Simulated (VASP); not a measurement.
## A series of single points on CsBi

System: CsBi (P-6m2, 2 atoms in the cell).
Method: Kohn-Sham DFT of a periodic cell, PBE, VASP PAW PBE potentials, recommended, no spin polarisation (VASP 6.6.1).

The 7 runs differ only in the geometry, by an even scaling of the cell at fixed fractional positions. The structure was built on a prototype by a generator; it need not be a known phase.

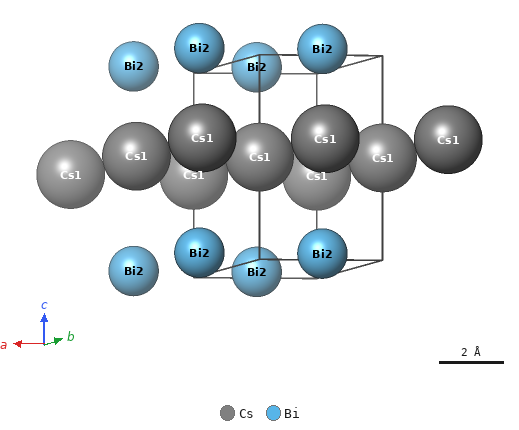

Figure 1. The structure of run 4 (spheres-only view of the cell of the calculation, repeated 2 × 2 × 1, seen at an oblique angle; atoms are numbered from 1 in the order of the input).

### INCAR of run 4
```
SYSTEM = CsBi
ALGO     = Normal         ! electronic algorithm
EDIFF    = 1E-7           ! SCF threshold, eV
ENCUT    = 520            ! plane-wave cutoff, eV
GGA      = PE             ! functional
ISIF     = 2              ! what is computed and relaxed
ISMEAR   = -1             ! smearing method
LASPH    = .TRUE.         ! aspherical terms in the spheres
LCHARG   = .TRUE.         ! write CHGCAR
LELF     = .TRUE.         ! ELF
LREAL    = .FALSE.        ! projectors in reciprocal space
LVHAR    = .TRUE.       
LWAVE    = .FALSE.        ! write WAVECAR
NBANDS   = 19             ! bands
NELM     = 100            ! most SCF steps
PREC     = Accurate       ! precision mode
SIGMA    = 0.05           ! smearing width, eV
```

### KPOINTS of run 4
```
k-points
0
G
  8 8 4
  0 0 0
```

### POSCAR of run 4
```
CsBi
1.0
    3.8748200000      0.0000000000      0.0000000000
   -1.9374100000      3.3556900000      0.0000000000
    0.0000000000      0.0000000000      6.5400200000
Cs Bi
1 1
Direct
    0.0000000000      0.0000000000      0.5000000000
    0.6666700000      0.3333300000      0.0000000000
```

Command:
```bash
cat potpaw_PBE.64/Cs_sv/POTCAR potpaw_PBE.64/Bi_d/POTCAR > POTCAR
mpirun -np 1 vasp_std > vasp.out
```

Run 6 has the same physical settings and fractional positions; its lattice vectors (Å) are:
```
   3.925810    0.000000    0.000000
  -1.962905    3.399849    0.000000
   0.000000    0.000000    6.626083
```

### Results, with one run withheld

```csv
run,volume per atom (Å³),"free energy per atom, from the lowest run given (meV)",pressure (GPa)
1,39.968,10.41,1.32
2,40.818,4.54,0.82
3,41.669,1.16,0.38
4,42.519,0.00,−0.01
5,43.369,0.82,−0.36
6,44.220,?,?
7,45.070,7.53,−0.95
```

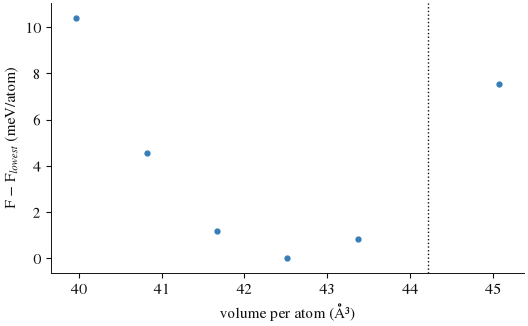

Figure 2. Free energy per atom of the runs given; the dotted line marks run 6.

Fit the runs given and predict run 6.

A cubic polynomial in V^(−2/3) (the Birch–Murnaghan form), fitted to the 6 runs given, misses them by under 0.01 meV per atom. With x = V^(−2/3) − 0.08253 Å⁻², it reads F = 0.21686 + 849.98 x + 8.2708e+05 x² + 4.2261e+06 x³ (meV per atom). At run 6 it gives 3.39 meV per atom, and the run itself gives 3.38. The slope of the fit gives a pressure −dF/dV of −0.64 GPa there, and the run prints −0.67 GPa. The fit has its minimum at 42.576 Å³ per atom, where V d²F/dV² gives 18.5 GPa. Cell shape and fractional positions are held, so this is the stiffness under even scaling; the relaxed bulk modulus wasn't computed.

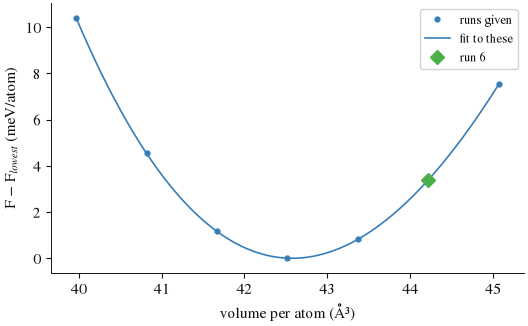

Figure 3. The fit and the withheld run.

### OSZICAR and lines of OUTCAR (run 6)
```
N       E                     dE             d eps       ncg     rms          rms(c)
DAV:   1     0.215909591566E+03    0.21591E+03   -0.11694E+04  2394   0.123E+03
DAV:   2     0.157011017339E+02   -0.20021E+03   -0.19397E+03  2583   0.309E+02
DAV:   3    -0.441629004082E+01   -0.20117E+02   -0.19923E+02  2787   0.107E+02
DAV:   4    -0.499190671279E+01   -0.57562E+00   -0.57506E+00  2957   0.212E+01
DAV:   5    -0.500956186613E+01   -0.17655E-01   -0.17654E-01  3261   0.351E+00    0.150E+00
DAV:   6    -0.490808667901E+01    0.10148E+00   -0.75676E-02  3042   0.219E+00    0.843E-01
DAV:   7    -0.486705482943E+01    0.41032E-01   -0.16083E-01  2969   0.261E+00    0.264E-01
DAV:   8    -0.487031716136E+01   -0.32623E-02   -0.21486E-02  2640   0.828E-01    0.757E-02
DAV:   9    -0.487015791524E+01    0.15925E-03   -0.12048E-03  2952   0.241E-01    0.220E-02
DAV:  10    -0.487016869063E+01   -0.10775E-04   -0.27694E-04  3052   0.846E-02    0.108E-02
DAV:  11    -0.487017116455E+01   -0.24739E-05   -0.22050E-05  2659   0.346E-02    0.460E-03
DAV:  12    -0.487017041537E+01    0.74918E-06   -0.24035E-06  3096   0.149E-02    0.303E-03
DAV:  13    -0.487017008525E+01    0.33012E-06   -0.22500E-06  2978   0.819E-03    0.621E-04
DAV:  14    -0.487017026976E+01   -0.18451E-06   -0.38239E-07  2594   0.290E-03    0.418E-04
DAV:  15    -0.487017022733E+01    0.42438E-07   -0.11528E-08  1476   0.834E-04
   1 F= -.48701702E+01 E0= -.48674790E+01  d E =-.538240E-02
[... from OUTCAR:]
  free energy    TOTEN  =        -4.87017023 eV
  energy without entropy =       -4.86478783  energy(sigma->0) =       -4.86747903
 E-fermi :   3.7302     XC(G=0):  -8.5261     alpha+bet : -9.0053
  free  energy   TOTEN  =        -4.8701702273 eV
  energy  without entropy=       -4.8647878289  energy(sigma->0) =       -4.86747903
```

Notes: Spin–orbit coupling is left out, which matters for Bi.

Wall-clock times with 2 atoms in the input: PBE equation of state (5 runs), 33 to 46 s each; PBE single point, 42 s. They ran on one MPI rank of Intel Xeon 6975P-C (Granite Rapids). The times give a sense of scale, and aren't a controlled comparison. The hosts were shared with other jobs, which can slow a run.
